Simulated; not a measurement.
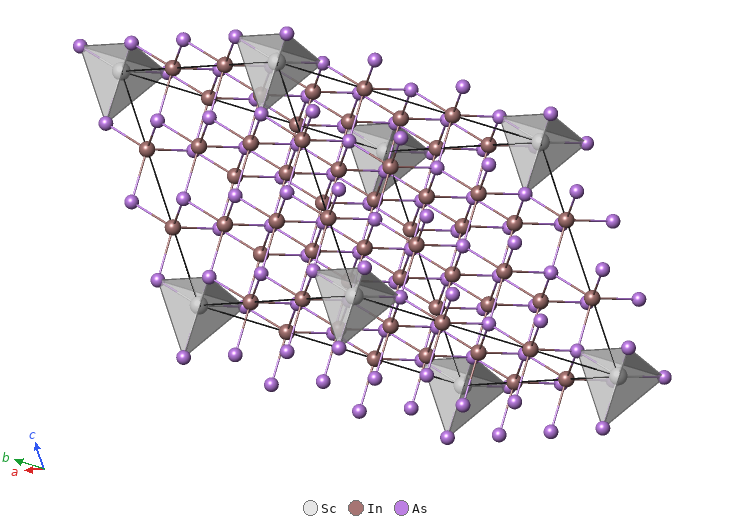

An orthographic polyhedral view of the structure, from a general direction. Lines trace the edges of the simulation cell. Some neighbours outside the box are added. Cell: a = 12.804 Å, b = 12.804 Å, c = 12.804 Å, α = 60.00°, β = 60.00°, γ = 60.00°.

Give a description of the structure.

Its composition is ScIn₂₆As₂₇. The symmetry is that of F-43m (No. 216), on a face-centred cubic lattice. Counting shared atoms by their share gives 1 Sc, 26 In, 27 As, or 54 atoms. The polyhedra are ScAs4 tetrahedra; they share no atoms with one another. Sc is linked to four As in a tetrahedral arrangement at about 2.6 Å. Each In atom has four As in a tetrahedral arrangement at about 2.6 Å around it. Counting atoms within bonding range gives coordination numbers of As 4. The bonds build a three-dimensional framework.

The cell started as a structure as deposited in the Crystallography Open Database, repeated into a supercell with a point defect put in. Earlier steps of the study, as a rule a relaxation of our own, may have changed the cell and positions, so they can lie some per cent off the listed ones. It went into a calculation with the program.

The run behind this (54 atoms in its input) needed 3.2 min of wall time on 4 threads of Arm Neoverse V1, with a peak memory of 7.4 GiB. Command: `dft run input.yaml --threads 4 --pin off --max-ram 10240MiB --backend cpu --events-out ev --progress --plain --runs-dir out`. The host was shared with other jobs. The program was a development build.
